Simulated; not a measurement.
## Band-structure calculation, with input and output: GaN

System: GaN (Pnma, 8 atoms in the cell).
Method: DFT, r2SCAN+rVV10, plane waves, PAW, no spin polarisation.

The structure was built on a prototype by a generator. The geometry comes from this level: r2scan-rvv10.

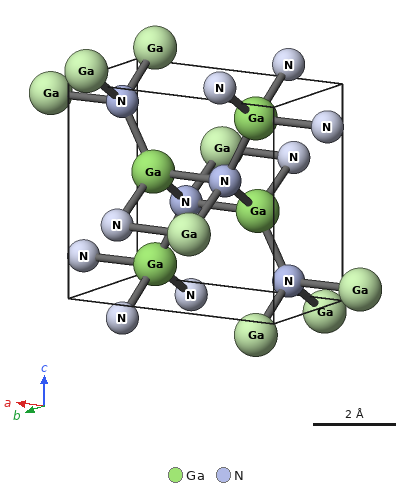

Figure 1. The structure (ball-and-stick view of the cell of the calculation, seen at an oblique angle; neighbours outside the cell are drawn fainter). Near neighbours in the crystal (not all of them lie inside the picture): Ga has 4 N at 1.87 to 2.04 Å; N has 4 Ga at 1.87 to 2.04 Å.

## Summary

- outcome: converged
- space group (tolerance 0.01 Å): Pnma (62)
- electrons treated: 72
- free energy: −16698.7173 eV
- Fermi energy: 8.748 eV
- gap on the k-point mesh: 2.14 eV
- pressure: 0.03 GPa
- largest force (length of the vector): 0.003 eV/Å
- hardware: 4 threads of Arm Neoverse V1, 112 GiB of memory available, shared host
- wall time: 19 s (CPU time 73 s)
- peak memory: 0.86 GiB

## Input
```yaml
crystal:
  lattice:
    - [5.8474147956, 0.0, 0.0]
    - [0.0, 3.2557433207, 0.0]
    - [0.0, 0.0, 5.4036043367]
  atoms:
    - { symbol: Ga, position: [0.8294228241, 0.25, 0.0978729557] }
    - { symbol: Ga, position: [0.1705771759, 0.75, 0.9021270443] }
    - { symbol: Ga, position: [0.6705771759, 0.75, 0.5978729557] }
    - { symbol: Ga, position: [0.3294228241, 0.25, 0.4021270443] }
    - { symbol: "N", position: [0.6785830157, 0.25, 0.4040435085] }
    - { symbol: "N", position: [0.3214169843, 0.75, 0.5959564915] }
    - { symbol: "N", position: [0.8214169843, 0.75, -0.0959564915] }
    - { symbol: "N", position: [0.1785830157, 0.25, 1.0959564915] }
kpoints:
  mp_grid: { grid: [6, 8, 6] }
  band_path:
    path:
      - [0.0, 0.0, 0.0]
      - [0.5, 0.0, 0.0]
      - [0.5, 0.5, 0.0]
      - [0.0, 0.5, 0.0]
      - [0.0, 0.0, 0.5]
      - [0.5, 0.0, 0.5]
      - [0.5, 0.5, 0.5]
      - [0.0, 0.5, 0.5]
    npoints: 1
hamiltonian:
  xc: r2scan
  dispersion: rvv10
scf:
  occupations: { method: fermi_dirac, width: 0.03 }
  n_extra_bands: 6
output:
  forces: true
  stress: true
  eigenvalues: true
```

Command:
```bash
dft run input.yaml --threads 4 --pin off --max-ram 4608MiB --backend cpu --events-out ev --progress --plain --runs-dir out
```

## Output
```
scf.n_extra_bands = 6 over 36 filled bands (N_el = 72.0): the run solves 42 bands
Engine: dft, aarch64-unknown-linux-gnu
Pseudopotentials: kind: paw
Pseudopotential: Ga, paw, valence charge 13, recommended cutoff 500 eV (meta_gga), Ga.paw
Pseudopotential: N, paw, valence charge 5, recommended cutoff 500 eV (meta_gga), N.paw
Functional definition: r2SCAN+rVV10
  parameter k0 = 0.174
  parameter k1 = 0.065
  parameter a1 = 4.9479
  exchange = r2scan_x(k0 = k0, k1 = k1, a1 = a1)
  correlation = r2scan_c + rvv10(11.95, 0.0093)
Crystal: 8 atoms, lattice volume = 102.872 Å³
Basis set: ecut = 500 eV, 2609 PW (Γ), exchange–correlation on 192×108×180 points (64 copies of the dense FFT grid, shifted against one another)
Bands: 42, of which v1, the nominal top of the filled ones, is band 36 counted from 1 (35 counted from 0)
Symmetry: 8 space group operations
Space group: Pnma (ITA 62), of the structure as read, at distance tolerance 4.7e-5 Å
k-points: 80 of 288
Non-local potential: Ga, projectors of the file, l = 0: 2, l = 1: 2, l = 2: 3, l = 3: 1
Non-local potential: N, projectors of the file, l = 0: 2, l = 1: 2, l = 2: 1
PAW form: soft (Blöchl's): semilocal exchange-correlation on the pseudo side does not see the compensation charge
rVV10 density: all electrons in the spheres
PAW frozen core: Ga, regenerated for the run's functional (the file was generated under x = pbe(κ = 0.804, μ = 0.2195149727645171), c = pbe(β = 0.06672455060314922))
PAW frozen core: N, regenerated for the run's functional (the file was generated under x = pbe(κ = 0.804, μ = 0.2195149727645171), c = pbe(β = 0.06672455060314922))
PAW one-centre angular grid: Ga, 590 points (default); XC on 160 Gauss nodes
PAW one-centre angular grid: N, 302 points (default); XC on 160 Gauss nodes
Initial density: superposition of atomic densities (neutral atoms: chi_scale 0, normalization atom), corrected by the library's trained network
Initial wavefunctions: pseudopotential atomic-orbital guess
Functional: x = r2scan, c = r2scan + rvv10(b = 11.95, C = 0.0093); τ floored in thin density (d = 2e-4 eV/Å³)
SCF iter   1: F=—  HF=-16698.591224 eV  |F-HF|=—  |Δ(HF+E_count)|=         —  Δρ=1.14e-2  dr2=4.77e-2  dr2_τ=3.71e-1  ethr=1.77e-3  ⟨swp⟩=6.3  Hψ=13228  notcnv=0
preconditioner: auto → Resta (q_TF=auto, 2.571 Å⁻¹)  ε∞=4.5  [insulator: Δε(μ)=2.113 eV  Ē_g=16.623 eV  σ=0.030 eV  W_gap=1.00  n_scr=38 (ndim 8)  ℏωp=31.1 eV  f_vac=0.094  D(μ)=0.00/eV (n_scr^D=0)  ε∞_Penn≈4.5]
SCF iter   2: F=—  HF=-16698.717900 eV  |F-HF|=—  |Δ(HF+E_count)|=   1.27e-1  Δρ=5.21e-3  dr2=1.63e-2  dr2_τ=8.89e-4  ethr=6.62e-5  ⟨swp⟩=3.0  Hψ=7523  notcnv=0  defer=156
SCF iter   3: F=—  HF=-16698.717069 eV  |F-HF|=—  |Δ(HF+E_count)|=   8.31e-4  Δρ=3.37e-3  dr2=4.90e-3  dr2_τ=1.45e-4  ethr=2.27e-5  ⟨swp⟩=3.0  Hψ=6302  notcnv=0  defer=156
SCF iter   4: F=—  HF=-16698.717309 eV  |F-HF|=—  |Δ(HF+E_count)|=   2.40e-4  Δρ=1.18e-3  dr2=7.10e-4  dr2_τ=1.90e-5  ethr=6.81e-6  ⟨swp⟩=1.0  Hψ=3204  notcnv=0  defer=156
SCF iter   5: F=—  HF=-16698.717300 eV  |F-HF|=—  |Δ(HF+E_count)|=   8.73e-6  Δρ=1.87e-4  dr2=1.94e-5  dr2_τ=2.55e-6  ethr=9.87e-7  ⟨swp⟩=3.0  Hψ=6082  notcnv=0  defer=156
SCF iter   6: F=—  HF=-16698.717309 eV  |F-HF|=—  |Δ(HF+E_count)|=   8.57e-6  Δρ=5.11e-5  dr2=2.10e-6  dr2_τ=9.39e-8  ethr=2.70e-8  ⟨swp⟩=2.1  Hψ=4404  notcnv=0  defer=156
SCF iter   7: F=-16698.717310 eV  HF=-16698.717310 eV  |F-HF|=2.29e-8  |Δ(HF+E_count)|=   1.06e-6  Δρ=7.78e-6  dr2=5.11e-8  dr2_τ=1.24e-9  ethr=1.39e-10  ⟨swp⟩=8.4  Hψ=16779  notcnv=0
SCF 1 converged in 7 iterations: F = -16698.717310 eV  dr2 = 5.11e-8
  greatest PAW one-centre occupation: 0.995 electrons in one spin orbital (limit 2), on the Ga atom at site 1 (counted from 0), in its partial waves of l = 2
NSCF: frozen V_eff on 8 k-points
SCF converged after 7 iterations
Free energy (F): -16698.717310 eV
Harris-Foulkes:  -16698.717310 eV  (|F-HF|=2.29e-8)
Internal energy: -16698.717310 eV  (E = F + TS)
E sigma→0 (E₀):  -16698.717310 eV
Fermi energy:    8.748049 eV
--- Per-component energies (eV) ---
  E_band       = -182.919917
  E_kinetic    = 987.199419
  E_local      = -8861.602930  (includes V_loc(G=0)·N_el)
  E_nonlocal   = 1906.033504
  E_hartree    = 4067.379373
  E_xc         = -480.387904
  E_vxc        = -571.659434  (∫ρ·V_xc dr)
  E_paw        = -8549.225853  (= ΣΔE_a)
  E_vpaw       = -1809.294436  (= ΣTr[D̂ρ^β])
  E_aug_tail   = -0.000002  (compensation charges beyond the density's cutoff)
  E_vtau       = 31.651697  (kinetic-family band-sum trace: ∫τ·v_τ [+ j·A + Jᵃ·Aᵃ] dr)
  E_ewald      = -5765.382377
  E_core_change = -2.730538  (= ΣΔE_core)
  E_smearing   = -0.000000  (= −TS)
  E_closure    = 0.000000  (closes the sum)
  Σ components = -16698.717310   (vs F -16698.717310, Δ=0.00e0)
--- Forces (eV/Å), atoms counted from 1 ---
  atom   1  Ga     0.00015451     0.00000000     0.00338103
  atom   2  Ga    -0.00015451     0.00000000    -0.00338103
  atom   3  Ga    -0.00015451     0.00000000     0.00338103
  atom   4  Ga     0.00015451     0.00000000    -0.00338103
  atom   5  N     -0.00026335     0.00000000    -0.00013397
  atom   6  N      0.00026335     0.00000000     0.00013397
  atom   7  N      0.00026335     0.00000000    -0.00013397
  atom   8  N     -0.00026335     0.00000000     0.00013397
  max |Σ_I F_I| component: 4.34e-19 eV/Å
--- Stress (GPa, compression-positive) ---
       -0.010811       0.000000       0.000000
        0.000000       0.037370       0.000000
        0.000000       0.000000       0.048520
  P = ⅓ Tr σ = 0.0250 GPa (0.250 kbar)
--- Band table (eV; the first three rows and the last of 80) ---
  k-point 0: bands = ["-9.0109", "-8.1501", "-8.0425", "-7.8772", "-6.2243", "-6.1775", "-6.1303", "-6.1114", "-6.0736", "-6.0561", "-6.0254", "-5.9668", "-5.9536", "-5.9247", "-5.8967", "-5.8704", "-5.8513", "-5.8356", "-5.7568", "-5.7143", "-5.6934", "-5.1460", "-4.5901", "-4.0389", "1.3667", "1.5830", "3.4506", "3.7732", "4.4239", "4.6857", "6.2864", "6.4726", "7.2191", "7.3598", "7.3947", "7.6686", "9.8107", "12.8993", "13.1593", "13.5127", "14.8151", "15.6370"]
  k-point 1: bands = ["-8.9505", "-8.1242", "-8.1192", "-7.8773", "-6.2170", "-6.1664", "-6.1344", "-6.1152", "-6.0547", "-6.0516", "-6.0170", "-5.9941", "-5.9474", "-5.9217", "-5.9031", "-5.8789", "-5.8446", "-5.8400", "-5.7538", "-5.7138", "-5.6964", "-5.2498", "-4.5532", "-4.0494", "1.0186", "2.2978", "3.0374", "3.6826", "4.7866", "5.1413", "6.3245", "6.3723", "6.6578", "7.0945", "7.3399", "7.5716", "10.3611", "13.0626", "13.0836", "13.6548", "14.7894", "15.5681"]
  k-point 2: bands = ["-8.7829", "-8.3063", "-8.0568", "-7.9071", "-6.1991", "-6.1604", "-6.1352", "-6.0743", "-6.0508", "-6.0394", "-6.0359", "-5.9932", "-5.9692", "-5.9249", "-5.9138", "-5.8930", "-5.8406", "-5.8278", "-5.7308", "-5.7120", "-5.7027", "-5.4585", "-4.4458", "-4.1310", "1.0242", "2.1472", "3.3306", "4.3299", "5.0720", "5.5754", "5.9146", "5.9496", "6.4383", "6.6121", "7.1441", "7.3066", "11.4241", "12.9096", "13.4141", "13.8441", "14.8254", "15.4800"]
  k-point 79: bands = ["-7.9805", "-7.9805", "-7.9805", "-7.9805", "-6.0669", "-6.0669", "-6.0669", "-6.0669", "-5.9578", "-5.9578", "-5.9578", "-5.9578", "-5.8969", "-5.8969", "-5.8969", "-5.8969", "-5.7909", "-5.7909", "-5.7909", "-5.7909", "-4.4984", "-4.4984", "-4.4984", "-4.4984", "1.2182", "1.2182", "1.2182", "1.2182", "5.3866", "5.3866", "5.3866", "5.3866", "6.0342", "6.0342", "6.0342", "6.0342", "13.2099", "13.2099", "13.2099", "13.2099", "15.6207", "15.6207"]
```

## File bands.tsv
```
# k_distance	band_0	band_1	band_2	band_3	band_4	band_5	band_6	band_7	band_8	band_9	band_10	band_11	band_12	band_13	band_14	band_15	band_16	band_17	band_18	band_19	band_20	band_21	band_22	band_23	band_24	band_25	band_26	band_27	band_28	band_29	band_30	band_31	band_32	band_33	band_34	band_35	band_36	band_37	band_38	band_39	band_40	band_41
# fermi_ev = 8.748049
# lock_threshold_ev = 1e-6
# [0, 0, 0] at k_distance = 0.000000
# [0.5, 0, 0] at k_distance = 0.537262
# [0.5, 0.5, 0] at k_distance = 1.502200
# [0, 0.5, 0] at k_distance = 2.039462
# [0, 0, 0.5] at k_distance = 3.166014
# [0.5, 0, 0.5] at k_distance = 3.703276
# [0.5, 0.5, 0.5] at k_distance = 4.668215
# [0, 0.5, 0.5] at k_distance = 5.205476
# levels_relative_to = fermi_ev
# free_energy_ev = -16698.717310
# largest_residual_norms_ev = 7.546e-4 7.924e-4 7.763e-4 8.656e-4 2.551e-3 2.248e-3 1.708e-3 1.938e-3 1.608e-3 1.383e-3 1.319e-3 2.005e-3 1.182e-3 1.575e-3 1.719e-3 2.412e-3 1.586e-3 1.689e-3 1.904e-3 2.336e-3 1.401e-3 4.576e-4 4.672e-4 4.724e-4 6.558e-4 6.510e-4 8.229e-4 9.431e-4 1.110e-3 1.020e-3 1.199e-3 1.046e-3 9.650e-4 1.054e-3 1.521e-3 1.455e-3 7.160e-4 6.532e-4 7.524e-4 1.114e-3 2.080e-3 2.229e-3
0.000000	-17.758932	-16.898164	-16.790508	-16.625245	-14.972328	-14.925553	-14.878317	-14.859487	-14.821693	-14.804166	-14.773487	-14.714866	-14.701655	-14.672788	-14.644776	-14.618497	-14.599387	-14.583626	-14.504816	-14.462348	-14.441480	-13.894056	-13.338195	-12.786956	-7.381379	-7.165097	-5.297412	-4.974876	-4.324127	-4.062374	-2.461694	-2.275433	-1.528975	-1.388293	-1.353339	-1.079485	1.062613	4.151207	4.411233	4.764607	6.067040	6.888933
0.537262	-17.392131	-17.392131	-16.635694	-16.635694	-14.906231	-14.906231	-14.878366	-14.878366	-14.799827	-14.799827	-14.731343	-14.731343	-14.704879	-14.704879	-14.642429	-14.642429	-14.558065	-14.558065	-14.454823	-14.454823	-14.444722	-14.444722	-12.904270	-12.904270	-7.580089	-7.580089	-4.456510	-4.456510	-3.527280	-3.527280	-2.977119	-2.977119	-1.861261	-1.861261	-1.413189	-1.413189	3.264144	3.264144	3.883305	3.883305	6.047387	6.047387
1.502200	-16.726926	-16.726926	-16.726926	-16.726926	-14.841725	-14.841725	-14.841725	-14.841725	-14.703597	-14.703597	-14.703597	-14.703597	-14.615300	-14.615300	-14.615300	-14.615300	-14.550867	-14.550867	-14.550867	-14.550867	-13.294810	-13.294810	-13.294810	-13.294810	-6.918946	-6.918946	-6.918946	-6.918946	-4.464337	-4.464337	-4.464337	-4.464337	-2.466845	-2.466845	-2.466845	-2.466845	4.701634	4.701634	4.701634	4.701634	6.896563	6.896563
2.039462	-16.847446	-16.847446	-16.627171	-16.627171	-14.857537	-14.857537	-14.827321	-14.827321	-14.713432	-14.713432	-14.662945	-14.662945	-14.653807	-14.653807	-14.634617	-14.634617	-14.587313	-14.587313	-14.484438	-14.484438	-13.511873	-13.511873	-12.981417	-12.981417	-7.385693	-7.385693	-6.336710	-6.336710	-4.999961	-4.999961	-3.634412	-3.634412	-3.577891	-3.577891	-2.111667	-2.111667	4.138069	4.138069	5.726391	5.726391	6.636447	6.636447
3.166014	-17.296164	-17.296164	-16.722244	-16.722244	-14.927641	-14.927641	-14.837842	-14.837842	-14.789419	-14.789419	-14.767387	-14.767387	-14.707602	-14.707602	-14.651775	-14.651775	-14.576808	-14.576808	-14.456477	-14.456477	-14.384660	-14.384660	-13.035133	-13.035133	-7.311571	-7.311571	-4.289097	-4.289097	-3.503262	-3.503262	-3.258524	-3.258524	-1.996969	-1.996969	-1.795623	-1.795623	3.660312	3.660312	4.978257	4.978257	6.389702	6.389702
3.703276	-17.233991	-17.233991	-16.760306	-16.760306	-14.892399	-14.892399	-14.860316	-14.860316	-14.819276	-14.819276	-14.791824	-14.791824	-14.703110	-14.703110	-14.647905	-14.647905	-14.549161	-14.549161	-14.454799	-14.454799	-14.250628	-14.250628	-13.371793	-13.371793	-6.067178	-6.067178	-5.761638	-5.761638	-3.201607	-3.201607	-3.142269	-3.142269	-1.872068	-1.872068	-1.658516	-1.658516	3.481177	3.481177	4.290005	4.290005	6.093102	6.093102
4.668215	-16.728592	-16.728592	-16.728592	-16.728592	-14.814973	-14.814973	-14.814973	-14.814973	-14.705807	-14.705807	-14.705807	-14.705807	-14.644912	-14.644912	-14.644912	-14.644912	-14.538907	-14.538907	-14.538907	-14.538907	-13.246405	-13.246405	-13.246405	-13.246405	-7.529868	-7.529868	-7.529868	-7.529868	-3.361407	-3.361407	-3.361407	-3.361407	-2.713884	-2.713884	-2.713884	-2.713884	4.461839	4.461839	4.461839	4.461839	6.872672	6.872672
5.205476	-16.850031	-16.850031	-16.626519	-16.626519	-14.844042	-14.844042	-14.811530	-14.811530	-14.754761	-14.754761	-14.663469	-14.663469	-14.643481	-14.643481	-14.605428	-14.605428	-14.550028	-14.550028	-14.523973	-14.523973	-13.318663	-13.318663	-13.139800	-13.139800	-7.899633	-7.899633	-6.475112	-6.475112	-4.754098	-4.754098	-4.278890	-4.278890	-2.377795	-2.377795	-1.545078	-1.545078	4.706796	4.706796	4.942584	4.942584	5.708799	5.708799
```

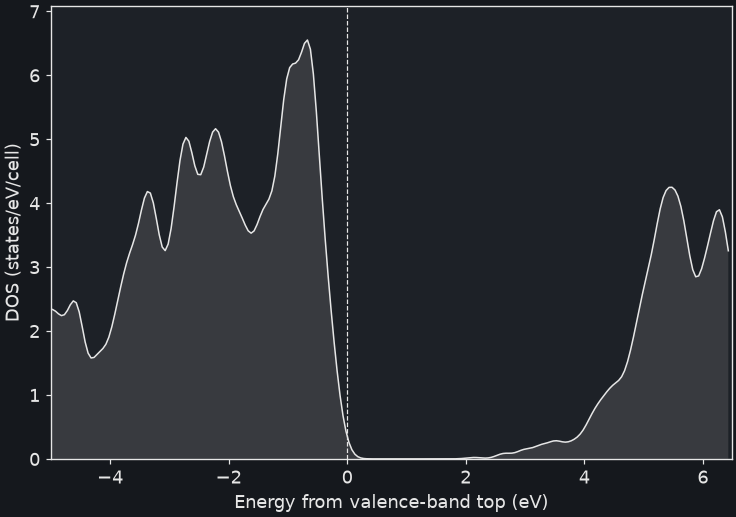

Figure 2. Density of states (the curve is built from the levels of the k mesh with Gaussians 0.3 eV wide, which also blur the band edges), with energies from the valence-band top. There is a gap of 2.14 eV on the k-point mesh. Small ripples come from the finite k-point mesh.
